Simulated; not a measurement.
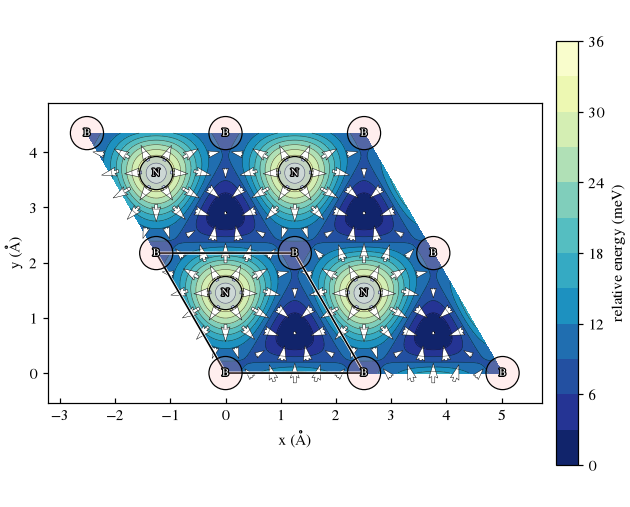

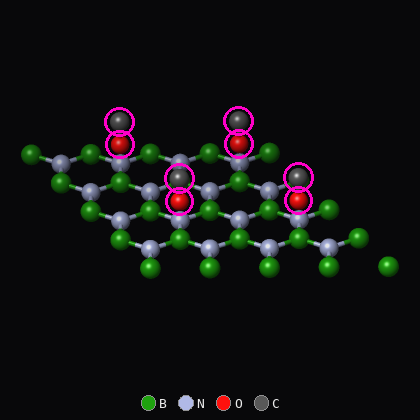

Energy landscape of CO on a two-dimensional sheet of BN of the honeycomb type (8 atoms of substrate and one adsorbate in a 2 × 2 cell). CO (O end down) is moved over the surface cell at a fixed height above a rigid substrate; the origin of the map has the adsorbate above B1; the height is held at 2.90 Å. Places are given modulo a cell vector. The map is drawn in real space over the plane of the surface. The scan uses a 6 × 6 grid; 10 points were computed and 26 follow by symmetry. Places are given in fractions of the 1 × 1 surface cell. Energies are in meV, from the lowest grid point. At a fixed height the lowest place need not be the adsorption site. Computed with an electronic-structure code, DFT PBE+D3(BJ), scalar-relativistic, plane waves, PAW. Settings: cutoff 420 eV, k-mesh 6×6×1, gaussian smearing 0.05 eV, no spin polarisation.

Drawn: filled contours, arrows along the force (downhill), their lengths compressed, labelled circles for the atoms of the top layer, the outline of one cell of the 2 × 2 shown. Between grid points the surface is interpolated. The second picture is the structure at the lowest point; rings mark the moved atoms.

**Summarise what can be read from the map.**

The lowest grid point is at a sixfold hollow (B–B–B–N–N–N), (4/6, 2/6) of the cell vectors. The highest grid point, the top site over a surface N atom, (2/6, 4/6) of the cell vectors, lies 34.4 meV above the lowest.

The values on the grid:

```csv
"second ↓, first →",0/6,1/6,2/6,3/6,4/6,5/6
5/6,10.2,18.9,27.6,27.6,18.9,10.2
4/6,14.2,27.6,34.4,27.6,14.2,7.5
3/6,16.1,27.6,27.6,16.1,4.7,4.7
2/6,14.2,18.9,14.2,4.7,0.0,4.7
1/6,10.2,10.2,7.5,4.7,4.7,7.5
0/6,8.2,10.2,14.2,16.1,14.2,10.2
```

Each point was launched as `dft run input.yaml --threads 1 --pin off --max-ram 3072MiB --backend cpu --events-out ev --progress --plain --runs-dir out`. Time for the 10 points that were run: 2.8 min on 1 thread of Arm Neoverse V2, on a shared host.

PAW datasets: the set soft_1.
